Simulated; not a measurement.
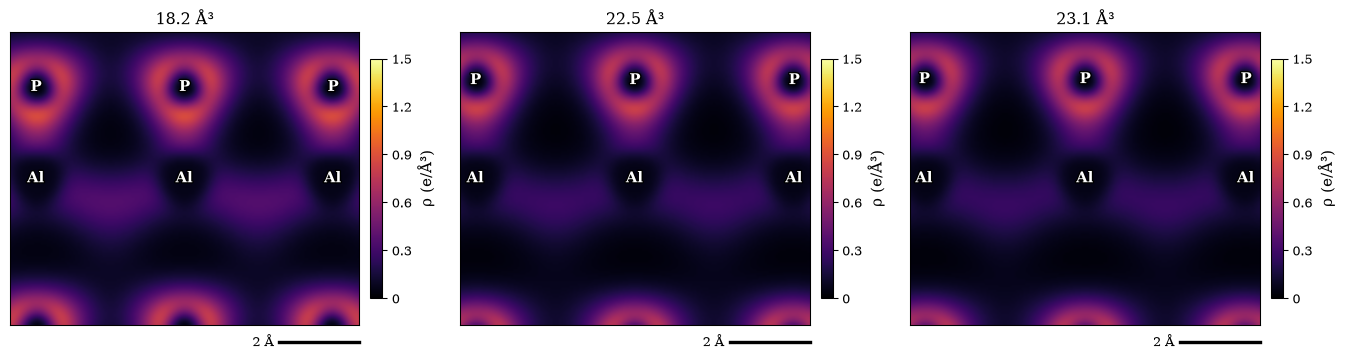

AlP. The valence charge density (pseudo) of cells scaled evenly to different volumes (given per atom above each panel), on the (100) plane of each (indices in the axes of the cell below), at one length scale and on one colour scale.

Started from the wurtzite prototype, which need not be the ambient phase.

Computed with an electronic-structure code, DFT, HSE06, plane waves, PAW.

Core electrons are frozen (PAW), and the valence fields are smoothed inside the atomic spheres.

The largest cell:

```yaml
crystal:
  lattice:
    - [4.02123, 0.00000, 0.00000]
    - [-2.01062, 3.48249, 0.00000]
    - [0.00000, 0.00000, 6.60620]
  atoms:
    - { symbol: Al, position: [0.33333, 0.66667, 0.99994] }
    - { symbol: Al, position: [0.66667, 0.33333, 0.49994] }
    - { symbol: P, position: [0.33333, 0.66667, 0.37506] }
    - { symbol: P, position: [0.66667, 0.33333, 0.87506] }
```

| volume (Å³/atom) | Al–P contact in the plane (Å) | ρ at its midpoint (e/Å³) | pressure (GPa) | gap on the mesh (eV) | 
| --- | --- | --- | --- | --- |
| 18.19 | 2.283 | 0.586 | 14.0 | 2.53 | 
| 19.35 | 2.331 | ? | ? | ? | 
| 22.47 | 2.454 | 0.470 | −6.8 | 2.73 | 
| 23.13 | 2.478 | 0.455 | −8.5 | 2.74 | 

Q: Estimate the missing row, and compare with the calculation.

A: Over the known rows ln ρ falls by 1.29 per Å of Al–P distance (a least-squares line), which gives 0.551 e/Å³ at 2.331 Å; the calculation gives 0.551 e/Å³. For the pressure, a straight line in volume between the neighbouring rows gives 8.4 GPa; the calculation gives 6.0, lower because pressure rises ever faster on compression. For the gap on the mesh, a straight line in volume between the neighbouring rows gives 2.58 eV; the calculation gives 2.61.

Run times: 4 timed runs behind this (HSE06 single point; inputs of 4 atoms) needed 21 to 31 s of wall time each, on one NVIDIA H100 GPU, with 2 threads of AMD EPYC 7R13 (Zen 3). The hosts were shared, so the times are rough. The program was a development build.
